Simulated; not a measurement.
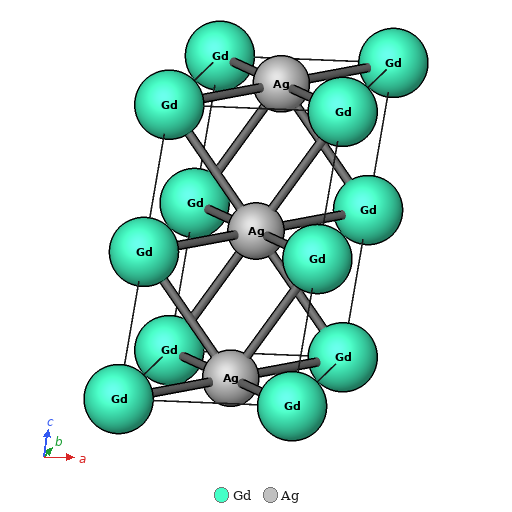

System: GdAg, space group Pm-3m (No. 221) (cell built by us, not taken from a database). The picture shows the cell.

Starting cell:
```yaml
crystal:
  lattice:
    - [3.66000, 0.00000, 0.00000]
    - [0.00000, 3.66000, 3.66000]
    - [0.00000, 0.00000, 7.32000]
  atoms:
    - { symbol: Gd, position: [0.00000, 0.00000, 0.00000] }
    - { symbol: Ag, position: [0.50000, 0.50000, 0.00000] }
    - { symbol: Gd, position: [0.00000, 0.00000, 0.50000] }
    - { symbol: Ag, position: [0.50000, 0.50000, 0.50000] }
```

How it was computed, with an electronic-structure code: plane-wave density functional theory, PAW datasets, Gaussian smearing 0.05 eV: exchange couplings of a collinear magnet by the force theorem, energy is minus the sum of J e_i.e_j over ordered pairs of unit vectors (each pair twice, positive J parallel). Level: LDA+U, collinear spin. Hubbard U_eff: Gd 4 eV. The state reached is antiferromagnetic.

PAW set soft_2; wave cutoff 420 eV; k mesh 8×8×8.

What does the calculation give for the exchange couplings J of atom 1 (Gd) to its nearest 10 shells of magnetic neighbours? The cases: 3.66 Å 1; 3.66 Å 2; 5.18 Å 1; 5.18 Å 2; 6.34 Å; 7.32 Å 1; 7.32 Å 2; 8.18 Å 1; 8.18 Å 2; 8.18 Å 3.

The nearest shell has J = −0.571 meV, which favours antiparallel moments. The least value, −0.738 meV, is that of 3.66 Å 2, and the largest, 0.924 meV, that of 6.34 Å.

```tsv
neighbour shell	exchange coupling J (meV)	number of such neighbours	partner atom
3.66 Å 1	-0.571	2	1
3.66 Å 2	-0.738	4	3
5.18 Å 1	-0.578	4	1
5.18 Å 2	-0.291	8	3
6.34 Å	0.924	8	1
7.32 Å 1	0.467	2	1
7.32 Å 2	0.379	4	1
8.18 Å 1	-0.089	8	1
8.18 Å 2	-0.056	8	3
8.18 Å 3	-0.039	8	3
```

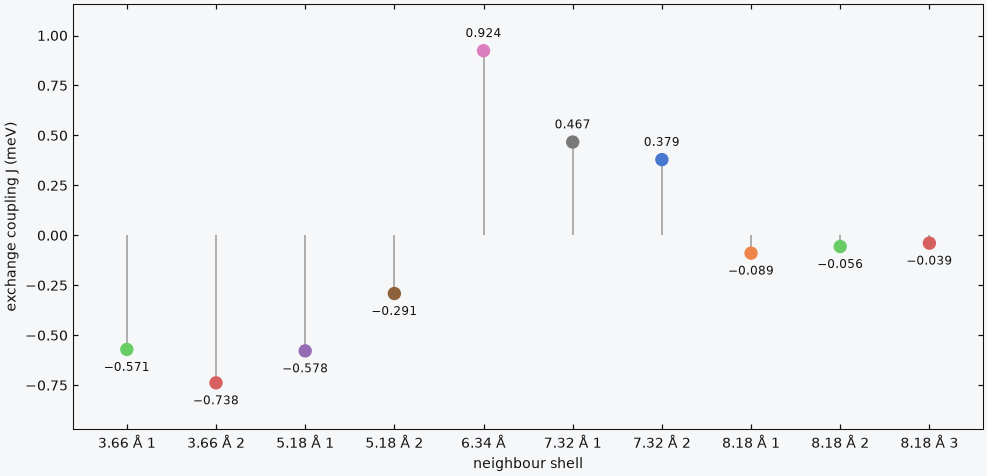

Limits of the calculation: a known weakness of the program can leave such a cell on a higher state; couplings not converged in the mesh; filled bands differ between k-points; no spin-orbit coupling, which matters for these elements; state of the open shells carried from another run; the saved state is not the lowest.

Cost: the LDA+U single point behind this (4 atoms in its input) took 12 min on 4 threads of Intel Xeon at 2.5 GHz (Skylake/Cascade Lake), with a peak memory of 2.6 GiB. The command was `dft run input.yaml --threads 4 --pin off --max-ram 9216MiB --backend cpu --events-out ev --progress --plain --runs-dir out`. The host was shared with other jobs. The program was a development build.
